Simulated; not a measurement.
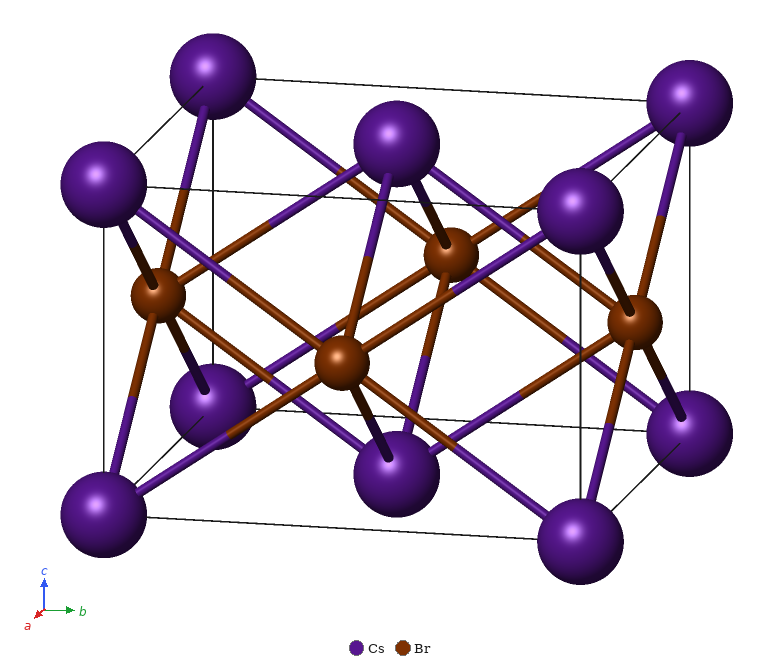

Structure drawing (ball-and-stick), viewed slightly off an axis. The wireframe shows the conventional unit cell.

CsBr, space group Cmmm (No. 65), a = 5.990 Å, b = 6.227 Å, c = 4.319 Å, α = 90.00°, β = 90.00°, γ = 90.00°. Its origin is a structure type filled with these elements by a generator (whether the compound takes this form wasn't checked). The cell was then strained or its atoms displaced on purpose. The program was used for an electronic-structure calculation on it.

This one geometry was computed with an electronic-structure code (DFT, plane waves, PAW) at three levels of theory: r2SCAN, HSE06 and PBE. It was relaxed with r2SCAN and then strained.

Question: How does the band gap change with the level of theory?

Answer: PBE: a gap of 4.44 eV, direct; r2SCAN: a gap of 5.20 eV, direct; HSE06: a gap of 5.61 eV, direct.

Question: Collect the results in a table.

Answer:
| level | cutoff (eV) | k-mesh of the run's cell | gap (eV) | pressure (GPa) |
| --- | --- | --- | --- | --- |
| r2SCAN | 500 | 6×6×6 | 5.20 | 0.1 |
| HSE06 | 420 | 4×4×4 | 5.61 | 0.4 |
| PBE | 420 | 6×6×6 | 4.44 | 0.7 |

Gaps are taken on the k-mesh or band path of each run.

Wall time of the runs with 2 atoms in the input: PBE single point, 0.6 s; r2SCAN single point, 1.2 s; HSE06 single point, 11 s. They ran on 4 threads of Intel Xeon 6975P-C (Granite Rapids). Each time covers all that its run computed. The hosts were shared, so the times are rough. The program was a development build.
